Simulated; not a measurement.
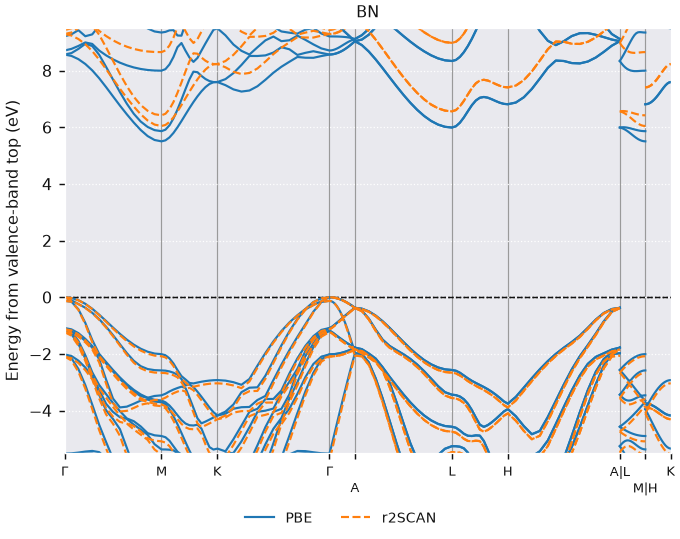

Band structures of BN, space group P6_3mc, 8 atoms in the cell, by two methods on the same cell. Each is counted from its own valence-band top.

What changes from one method to the other?

PBE gives a gap of 5.50 eV along the path and r2SCAN gives a gap of 6.05 eV along the path. Over the top 3 filled bands the two differ by 0.08 eV on average.

Settings. PBE: DFT PBE, scalar-relativistic, plane waves, PAW, no spin polarisation, 12×12×4 k mesh, 420 eV cutoff, Gaussian smearing of 0.02 eV. r2SCAN: DFT r2SCAN, scalar-relativistic, plane waves, PAW, no spin polarisation, 12×12×4 k mesh, 500 eV cutoff, Gaussian smearing of 0.02 eV.

The structure is an invented one, so it need not be a known or stable phase.

Wall times with 8 atoms in the input: PBE single point, 1.9 min; r2SCAN single point, 2.6 min. They ran on one thread of Arm Neoverse V1. This isn't a like-for-like benchmark. The hosts were shared, and the program was a development build.
